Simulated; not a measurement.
## SiB9H2N9: nudged elastic band (part 1 of 3)

SiB9H2N9 (slab, 21 atoms in the cell), computed with DFT PBE, scalar-relativistic, plane waves, PAW, PAW set soft_1, no spin polarisation.

It belongs to a series of runs on one base structure; here: band between the two ends.

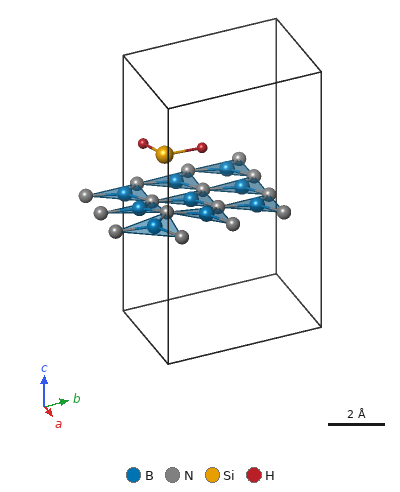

**Figure 1.** The input geometry (polyhedral view of the cell of the calculation, with the vacuum cut short, seen slightly off an axis; polyhedra are completed across the faces of the cell). An atom can appear more than once, as a periodic image.

Input
```yaml
crystal:
  lattice:
    - [7.53, 0.0, 0.0]
    - [-3.765, 6.521171, 0.0]
    - [0.0, 0.0, 12.0]
  atoms:
    - { symbol: B, position: [0.0094857, 0.00856908, 0.078457] }
    - { symbol: "N", position: [0.23162523, 0.1200205, 0.07898864] }
    - { symbol: B, position: [0.00959708, 0.34201019, 0.07939993] }
    - { symbol: "N", position: [0.23157898, 0.45323699, 0.07709017] }
    - { symbol: B, position: [0.00930543, 0.67547894, 0.08002729] }
    - { symbol: "N", position: [0.23162142, 0.78644725, 0.08095575] }
    - { symbol: B, position: [0.3393582, 0.00739712, 0.08856534] }
    - { symbol: "N", position: [0.56502108, 0.11979064, 0.10103768] }
    - { symbol: B, position: [0.34262595, 0.34215109, 0.07847475] }
    - { symbol: "N", position: [0.56477661, 0.45318852, 0.07872901] }
    - { symbol: B, position: [0.34275362, 0.67521769, 0.07943568] }
    - { symbol: "N", position: [0.5649114, 0.786016, 0.07918192] }
    - { symbol: B, position: [0.67820143, 0.00671245, 0.08936431] }
    - { symbol: "N", position: [0.89884006, 0.11991019, 0.07887421] }
    - { symbol: B, position: [0.67733078, 0.34542741, 0.08833269] }
    - { symbol: "N", position: [0.89828451, 0.45310569, 0.08111454] }
    - { symbol: B, position: [0.67624234, 0.67533879, 0.07846212] }
    - { symbol: "N", position: [0.89837758, 0.78641784, 0.07946474] }
    - { symbol: Si, position: [0.58703712, 0.09866485, 0.28734393] }
    - { symbol: H, position: [0.35702946, 0.02564455, 0.29236922] }
    - { symbol: H, position: [0.64771242, 0.32560372, 0.29283048] }
basis:
  ecutwfc: 420.0
kpoints:
  mp_grid: { grid: [2, 2, 1] }
hamiltonian:
  xc: pbe
  pseudopotentials: { kind: paw, paw: { folder: soft_1 } }
scf:
  occupations: { method: gaussian, width: 0.02 }
  lower_state_search: "off"
neb:
  images: 7
  f_tol: 0.05
  initial_path: idpp
  max_iterations: 26
  final_atoms:
    - { symbol: B, position: [0.00830043, 0.00594867, 0.07172839] }
    - { symbol: "N", position: [0.23026005, 0.11730332, 0.07233051] }
    - { symbol: B, position: [0.0087567, 0.33956723, 0.07175619] }
    - { symbol: "N", position: [0.23085816, 0.45062255, 0.07042763] }
    - { symbol: B, position: [0.00830009, 0.67275545, 0.07174224] }
    - { symbol: "N", position: [0.2302695, 0.78335889, 0.07239183] }
    - { symbol: B, position: [0.33777225, 0.00409591, 0.08265166] }
    - { symbol: "N", position: [0.56401209, 0.11719412, 0.0941566] }
    - { symbol: B, position: [0.34163678, 0.33941795, 0.07275714] }
    - { symbol: "N", position: [0.56402811, 0.45052383, 0.07441368] }
    - { symbol: B, position: [0.34164981, 0.67260805, 0.07272829] }
    - { symbol: "N", position: [0.56402418, 0.78385522, 0.07429073] }
    - { symbol: B, position: [0.6772855, 0.00479125, 0.08168892] }
    - { symbol: "N", position: [0.89761945, 0.11742616, 0.07216086] }
    - { symbol: B, position: [0.67730181, 0.34287669, 0.08164734] }
    - { symbol: "N", position: [0.89761595, 0.45058186, 0.07210317] }
    - { symbol: B, position: [0.67536382, 0.67287475, 0.07330077] }
    - { symbol: "N", position: [0.89722594, 0.78380834, 0.07266932] }
    - { symbol: Si, position: [0.52096717, 0.0955767, 0.28026262] }
    - { symbol: H, position: [0.68017001, 0.02555501, 0.28580228] }
    - { symbol: H, position: [0.68357927, 0.32370149, 0.28615644] }
  order_check: true
```

Hardware: 1 thread of Arm Neoverse V2, 24 GiB of memory available, shared host.

Launched with:
```bash
dft run input.yaml --threads 1 --pin off --max-ram 3072MiB --backend cpu --events-out ev --progress --plain --runs-dir out
```

Log
```
Warning: neb: disabling space-group detection — the band's intermediate images generally break the endpoint symmetry, so no spatial operation reduces the k-mesh or symmetrises the density, except that a semilocal band can use its path's symmetry ahead of convergence; time reversal is kept, so that k and −k are solved as one point where they differ and the mesh holds both, and exact exchange and, on two spinor components, a DFT+U term hold to it where the run has them: on two components no moment then forms, and a state that bears one, which a typed moment (crystal.atoms[].spin; refused beside efield: under a hybrid functional) reaches, can lie lower, under hf by electronvolts; crystal.symmetry.detect: false (a key that needs symmetry detection or time reversal refuses this as the deck is read) with time_reversal: false beside it drops time reversal too
Engine: dft, aarch64-unknown-linux-gnu
Pseudopotentials: kind: paw
Pseudopotential: B, paw, valence charge 3, recommended cutoff 420 eV (normal), [file]
Pseudopotential: N, paw, valence charge 5, recommended cutoff 420 eV (normal), [file]
Pseudopotential: Si, paw, valence charge 4, recommended cutoff 420 eV (normal), [file]
Pseudopotential: H, paw, valence charge 1, recommended cutoff 420 eV (normal), [file]
Functional definition: PBE
  parameter kappa = 0.804
  parameter beta = 0.06672455060314922
  exchange = pbe_x(kappa = kappa, mu = beta*pi^2/3)
  correlation = pbe_c(beta = beta)
NEB image 0
Crystal: 21 atoms, lattice volume = 589.253 Å³
Basis set: ecut = 420 eV, 11561 PW (Γ), exchange–correlation on 108×108×162 points (8 copies of the dense FFT grid, shifted against one another)
Bands: 60, of which v1, the nominal top of the filled ones, is band 39 counted from 1 (38 counted from 0)
Symmetry: 1 space group operations
k-points: 4
Non-local potential: B, projectors of the file, l = 0: 2, l = 1: 2, l = 2: 1
Non-local potential: N, projectors of the file, l = 0: 2, l = 1: 2, l = 2: 1
Non-local potential: Si, projectors of the file, l = 0: 2, l = 1: 2, l = 2: 1
Non-local potential: H, projectors of the file, l = 0: 2, l = 1: 1
PAW form: soft (Blöchl's): semilocal exchange-correlation on the pseudo side does not see the compensation charge
PAW one-centre angular grid: B, 110 points (default); XC on 64 Gauss nodes
PAW one-centre angular grid: N, 110 points (default); XC on 64 Gauss nodes
PAW one-centre angular grid: Si, 110 points (default); XC on 64 Gauss nodes
PAW one-centre angular grid: H, 110 points (default); XC on 64 Gauss nodes
Initial density: superposition of atomic densities (neutral atoms: chi_scale 0, normalization atom)
Initial wavefunctions: pseudopotential atomic-orbital guess
Functional: x = pbe(κ = 0.804, μ = 0.2195149727645171), c = pbe(β = 0.06672455060314922)
SCF iter   1: F=—  HF=-5563.765479 eV  |F-HF|=—  |Δ(HF+E_count)|=         —  Δρ=8.92e-2  dr2=4.77e1  ethr=3.10e-3  ⟨swp⟩=7.5  Hψ=1312  notcnv=0  defer=24
preconditioner: auto → Resta (q_TF=auto, 1.948 Å⁻¹)  ε∞=1.7  [insulator: Δε(μ)=2.585 eV  Ē_g=14.892 eV  σ=0.020 eV  W_gap=1.00  n_scr=72 (ndim 8)  ℏωp=12.7 eV  f_vac=0.563  D(μ)=0.00/eV (n_scr^D=0)  ε∞_Penn≈1.7  vacuum switching on, ρ_ref=1.6e-2 e/Å³]
SCF iter   2: F=—  HF=-5548.757577 eV  |F-HF|=—  |Δ(HF+E_count)|=    1.50e1  Δρ=3.67e-2  dr2=4.89e0  ethr=3.10e-3  ⟨swp⟩=4.0  Hψ=614  notcnv=0  defer=62
SCF iter   3: F=—  HF=-5547.455013 eV  |F-HF|=—  |Δ(HF+E_count)|=    1.30e0  Δρ=1.40e-2  dr2=9.08e-1  ethr=3.10e-3  ⟨swp⟩=2.0  Hψ=420  notcnv=0  defer=62
SCF iter   4: F=—  HF=-5547.254259 eV  |F-HF|=—  |Δ(HF+E_count)|=   2.01e-1  Δρ=2.27e-3  dr2=2.81e-2  ethr=1.16e-3  ⟨swp⟩=4.8  Hψ=479  notcnv=0  defer=56
SCF iter   5: F=—  HF=-5547.254362 eV  |F-HF|=—  |Δ(HF+E_count)|=   1.03e-4  Δρ=1.10e-3  dr2=6.19e-3  ethr=3.60e-5  ⟨swp⟩=3.5  Hψ=440  notcnv=0  defer=56
SCF iter   6: F=—  HF=-5547.254553 eV  |F-HF|=—  |Δ(HF+E_count)|=   1.91e-4  Δρ=4.11e-4  dr2=9.83e-4  ethr=7.94e-6  ⟨swp⟩=2.0  Hψ=352  notcnv=0  defer=56
SCF iter   7: F=—  HF=-5547.254633 eV  |F-HF|=—  |Δ(HF+E_count)|=   8.04e-5  Δρ=1.14e-4  dr2=6.08e-5  ethr=1.26e-6  ⟨swp⟩=2.5  Hψ=272  notcnv=0  defer=56
SCF iter   8: F=—  HF=-5547.254831 eV  |F-HF|=—  |Δ(HF+E_count)|=   1.98e-4  Δρ=1.70e-5  dr2=1.79e-6  ethr=7.80e-8  ⟨swp⟩=2.0  Hψ=325  notcnv=0  defer=56
SCF iter   9: F=—  HF=-5547.254833 eV  |F-HF|=—  |Δ(HF+E_count)|=   1.31e-6  Δρ=6.32e-6  dr2=2.24e-7  ethr=2.29e-9  ⟨swp⟩=2.0  Hψ=340  notcnv=0  defer=56
SCF iter  10: F=-5547.254833 eV  HF=-5547.254833 eV  |F-HF|=1.29e-8  |Δ(HF+E_count)|=  8.28e-10  Δρ=2.13e-6  dr2=2.51e-8  ethr=1.28e-10  ⟨swp⟩=5.0  Hψ=791  notcnv=0
SCF 1 converged in 10 iterations: F = -5547.254833 eV  dr2 = 2.51e-8
  greatest PAW one-centre occupation: 0.799 electrons in one spin orbital (limit 2), on the N atom at site 9 (counted from 0), in its partial waves of l = 0
NSCF: frozen V_eff on 4 k-points
NEB image 8
SCF iter   1: F=—  HF=-5563.770229 eV  |F-HF|=—  |Δ(HF+E_count)|=         —  Δρ=8.92e-2  dr2=4.78e1  ethr=3.10e-3  ⟨swp⟩=8.2  Hψ=1414  notcnv=0  defer=26
preconditioner: auto → Resta (q_TF=auto, 1.948 Å⁻¹)  ε∞=1.7  [insulator: Δε(μ)=2.574 eV  Ē_g=14.894 eV  σ=0.020 eV  W_gap=1.00  n_scr=72 (ndim 8)  ℏωp=12.7 eV  f_vac=0.564  D(μ)=0.00/eV (n_scr^D=0)  ε∞_Penn≈1.7  vacuum switching on, ρ_ref=1.6e-2 e/Å³]
SCF iter   2: F=—  HF=-5548.754775 eV  |F-HF|=—  |Δ(HF+E_count)|=    1.50e1  Δρ=3.66e-2  dr2=4.88e0  ethr=3.10e-3  ⟨swp⟩=4.0  Hψ=614  notcnv=0  defer=62
SCF iter   3: F=—  HF=-5547.455149 eV  |F-HF|=—  |Δ(HF+E_count)|=    1.30e0  Δρ=1.40e-2  dr2=9.06e-1  ethr=3.10e-3  ⟨swp⟩=2.2  Hψ=421  notcnv=0  defer=62
SCF iter   4: F=—  HF=-5547.254788 eV  |F-HF|=—  |Δ(HF+E_count)|=   2.00e-1  Δρ=2.27e-3  dr2=2.83e-2  ethr=1.16e-3  ⟨swp⟩=5.8  Hψ=494  notcnv=0  defer=54
SCF iter   5: F=—  HF=-5547.254677 eV  |F-HF|=—  |Δ(HF+E_count)|=   1.11e-4  Δρ=1.09e-3  dr2=6.08e-3  ethr=3.63e-5  ⟨swp⟩=3.8  Hψ=471  notcnv=0  defer=54
SCF iter   6: F=—  HF=-5547.254895 eV  |F-HF|=—  |Δ(HF+E_count)|=   2.17e-4  Δρ=4.14e-4  dr2=9.76e-4  ethr=7.80e-6  ⟨swp⟩=2.0  Hψ=359  notcnv=0  defer=54
SCF iter   7: F=—  HF=-5547.254989 eV  |F-HF|=—  |Δ(HF+E_count)|=   9.46e-5  Δρ=1.15e-4  dr2=5.90e-5  ethr=1.25e-6  ⟨swp⟩=2.8  Hψ=288  notcnv=0  defer=54
SCF iter   8: F=—  HF=-5547.255008 eV  |F-HF|=—  |Δ(HF+E_count)|=   1.83e-5  Δρ=1.74e-5  dr2=1.81e-6  ethr=7.56e-8  ⟨swp⟩=2.2  Hψ=335  notcnv=0  defer=54
SCF iter   9: F=—  HF=-5547.255009 eV  |F-HF|=—  |Δ(HF+E_count)|=   1.27e-6  Δρ=7.04e-6  dr2=2.73e-7  ethr=2.32e-9  ⟨swp⟩=2.0  Hψ=348  notcnv=0  defer=54
SCF iter  10: F=-5547.255009 eV  HF=-5547.255009 eV  |F-HF|=8.22e-9  |Δ(HF+E_count)|=   8.79e-9  Δρ=2.07e-6  dr2=2.22e-8  ethr=1.28e-10  ⟨swp⟩=5.0  Hψ=804  notcnv=0
SCF 2 converged in 10 iterations: F = -5547.255009 eV  dr2 = 2.22e-8
  greatest PAW one-centre occupation: 0.799 electrons in one spin orbital (limit 2), on the N atom at site 13 (counted from 0), in its partial waves of l = 0
NSCF: frozen V_eff on 4 k-points
[...]
NEB end point (image 0): max|allowed force component| = 2.821e-2 eV/Å (the criterion of neb.relax_end_points is 1.000e-2)
NEB end point (image 8): max|allowed force component| = 1.818e-2 eV/Å (the criterion of neb.relax_end_points is 1.000e-2)
NEB image 1
preconditioner: auto → Resta (q_TF=auto, 1.948 Å⁻¹)  ε∞=1.8  [insulator: Δε(μ)=2.436 eV  Ē_g=13.515 eV  σ=0.020 eV  W_gap=1.00  n_scr=72 (ndim 8)  ℏωp=11.8 eV  f_vac=0.562  D(μ)=0.00/eV (n_scr^D=0)  ε∞_Penn≈1.8  vacuum switching on, ρ_ref=1.3e-2 e/Å³]
  greatest PAW one-centre occupation: 0.799 electrons in one spin orbital (limit 2), on the N atom at site 1 (counted from 0), in its partial waves of l = 0
NEB image 2
preconditioner: auto → Resta (q_TF=auto, 1.948 Å⁻¹)  ε∞=1.8  [insulator: Δε(μ)=2.057 eV  Ē_g=13.529 eV  σ=0.020 eV  W_gap=1.00  n_scr=72 (ndim 8)  ℏωp=11.8 eV  f_vac=0.564  D(μ)=0.00/eV (n_scr^D=0)  ε∞_Penn≈1.8  vacuum switching on, ρ_ref=1.3e-2 e/Å³]
NEB image 3
preconditioner: auto → Resta (q_TF=auto, 1.948 Å⁻¹)  ε∞=1.8  [insulator: Δε(μ)=1.413 eV  Ē_g=13.538 eV  σ=0.020 eV  W_gap=1.00  n_scr=72 (ndim 8)  ℏωp=11.8 eV  f_vac=0.566  D(μ)=0.00/eV (n_scr^D=0)  ε∞_Penn≈1.8  vacuum switching on, ρ_ref=1.3e-2 e/Å³]
NEB image 4
preconditioner: auto → Resta (q_TF=auto, 1.948 Å⁻¹)  ε∞=1.8  [insulator: Δε(μ)=0.905 eV  Ē_g=13.529 eV  σ=0.020 eV  W_gap=1.00  n_scr=72 (ndim 8)  ℏωp=11.8 eV  f_vac=0.567  D(μ)=0.00/eV (n_scr^D=0)  ε∞_Penn≈1.8  vacuum switching on, ρ_ref=1.3e-2 e/Å³]
NEB image 5
preconditioner: auto → Resta (q_TF=auto, 1.948 Å⁻¹)  ε∞=1.8  [insulator: Δε(μ)=1.405 eV  Ē_g=13.537 eV  σ=0.020 eV  W_gap=1.00  n_scr=72 (ndim 8)  ℏωp=11.8 eV  f_vac=0.567  D(μ)=0.00/eV (n_scr^D=0)  ε∞_Penn≈1.8  vacuum switching on, ρ_ref=1.3e-2 e/Å³]
  greatest PAW one-centre occupation: 0.799 electrons in one spin orbital (limit 2), on the N atom at site 15 (counted from 0), in its partial waves of l = 0
NEB image 6
preconditioner: auto → Resta (q_TF=auto, 1.948 Å⁻¹)  ε∞=1.8  [insulator: Δε(μ)=2.048 eV  Ē_g=13.529 eV  σ=0.020 eV  W_gap=1.00  n_scr=72 (ndim 8)  ℏωp=11.8 eV  f_vac=0.565  D(μ)=0.00/eV (n_scr^D=0)  ε∞_Penn≈1.8  vacuum switching on, ρ_ref=1.3e-2 e/Å³]
NEB image 7
preconditioner: auto → Resta (q_TF=auto, 1.948 Å⁻¹)  ε∞=1.7  [insulator: Δε(μ)=2.427 eV  Ē_g=14.892 eV  σ=0.020 eV  W_gap=1.00  n_scr=72 (ndim 8)  ℏωp=12.7 eV  f_vac=0.564  D(μ)=0.00/eV (n_scr^D=0)  ε∞_Penn≈1.7  vacuum switching on, ρ_ref=1.6e-2 e/Å³]
NEB iter   1: max|band force component| = 2.247e0 eV/Å  barrier→ = 2.0025 eV  barrier← = 2.0027 eV  Δτ_max = 0.2000 Å  (90 SCF iters)
NEB image 1
Initial density: handed on by an earlier stage of this run
Initial wavefunctions: those handed on with the density
preconditioner: auto → Resta (q_TF=auto, 1.948 Å⁻¹)  ε∞=2.0  [insulator: Δε(μ)=2.965 eV  Ē_g=13.830 eV  σ=0.020 eV  W_gap=1.00  n_scr=72 (ndim 8)  ℏωp=13.5 eV  f_vac=0.611  D(μ)=0.00/eV (n_scr^D=0)  ε∞_Penn≈2.0  vacuum switching on, ρ_ref=1.4e-2 e/Å³]
NEB image 2
preconditioner: auto → Resta (q_TF=auto, 1.948 Å⁻¹)  ε∞=2.0  [insulator: Δε(μ)=2.646 eV  Ē_g=13.847 eV  σ=0.020 eV  W_gap=1.00  n_scr=72 (ndim 8)  ℏωp=13.5 eV  f_vac=0.613  D(μ)=0.00/eV (n_scr^D=0)  ε∞_Penn≈2.0  vacuum switching on, ρ_ref=1.4e-2 e/Å³]
NEB image 3
preconditioner: auto → Resta (q_TF=auto, 1.948 Å⁻¹)  ε∞=2.0  [insulator: Δε(μ)=2.183 eV  Ē_g=13.828 eV  σ=0.020 eV  W_gap=1.00  n_scr=72 (ndim 8)  ℏωp=13.5 eV  f_vac=0.614  D(μ)=0.00/eV (n_scr^D=0)  ε∞_Penn≈2.0  vacuum switching on, ρ_ref=1.4e-2 e/Å³]
NEB image 4
preconditioner: auto → Resta (q_TF=auto, 1.948 Å⁻¹)  ε∞=2.0  [insulator: Δε(μ)=1.414 eV  Ē_g=13.784 eV  σ=0.020 eV  W_gap=1.00  n_scr=72 (ndim 8)  ℏωp=13.5 eV  f_vac=0.614  D(μ)=0.00/eV (n_scr^D=0)  ε∞_Penn≈2.0  vacuum switching on, ρ_ref=1.4e-2 e/Å³]
NEB image 5
preconditioner: auto → Resta (q_TF=auto, 1.948 Å⁻¹)  ε∞=2.0  [insulator: Δε(μ)=2.186 eV  Ē_g=13.826 eV  σ=0.020 eV  W_gap=1.00  n_scr=72 (ndim 8)  ℏωp=13.5 eV  f_vac=0.614  D(μ)=0.00/eV (n_scr^D=0)  ε∞_Penn≈2.0  vacuum switching on, ρ_ref=1.4e-2 e/Å³]
```

Cost: the PBE path search behind this (21 atoms in its input) needed 27 min (wall time) on one thread of Arm Neoverse V2. The machine was shared, so the time is rough. The program was a development build.
